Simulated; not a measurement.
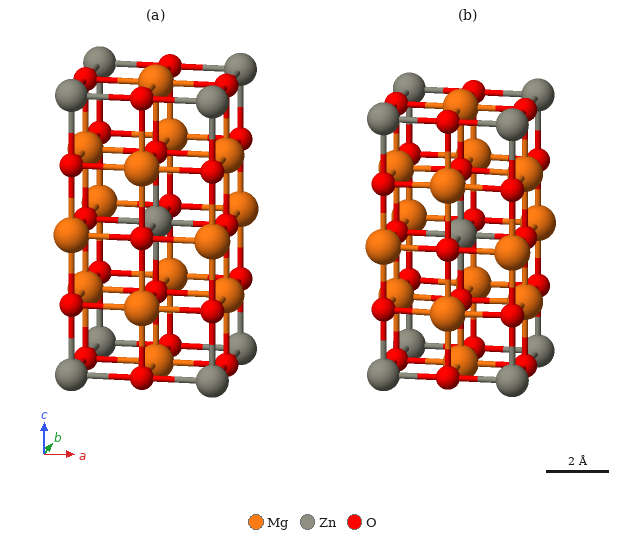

The structure of crystalline Mg$_{3}$ZnO$_{4}$ (a generated structure, set up in I4/mmm) (coarse preliminary run) before (left) and after (right) a relaxation, at one scale.

A ball-and-stick model of the conventional cell (2 times the calculation's cell), seen slightly off an axis. Lengths and directions refer to the drawn axes.

Theory: DFT PBE, scalar-relativistic, plane waves, PAW. Set-up: plane-wave cutoff 420 eV; k-point mesh 6 × 6 × 6; occupations gaussian; smearing width 0.1 eV; no spin polarisation; cell and atoms relaxed; force threshold 0.04 eV/Å; at most 70 steps.

What changed between the two?

After 5 accepted moves (7 points after the start) the energy has fallen by 2.184 eV per cell of the calculation. The largest force component goes from 0.14 to 0.0057 eV/Å. The pressure goes from −23.26 to 0.00 GPa. The SCF was repeated twice at an unchanged geometry on a basis and grid sized afresh for the cell, which shifted the energy by 25.5 meV per cell of the calculation at most. The largest moves relative to the cell, 0.041 Å, are those of O atoms. Zn and Mg stay in place. Cell: a = b 4.671 → 4.271 Å (−8.6 %), c 9.342 → 8.560 Å (−8.4 %). Volume −23.4 %. Some distances before and after: Mg–O 2.335 → 2.099 Å, O–Zn 2.335 → 2.136 Å, Mg–O 2.335 → 2.136 Å, O–Zn 2.335 → 2.181 Å. Bond angles that change, for instance: Mg–O–Mg 180.0° → 177.8°, O–Mg–O 180.0° → 177.8°. The space group stays I4/mmm (No. 139). The run took 27 s on 1 thread of Intel(R) Xeon(R) 6975P-C (Granite Rapids), on a shared host, peak memory 0.46 GiB.
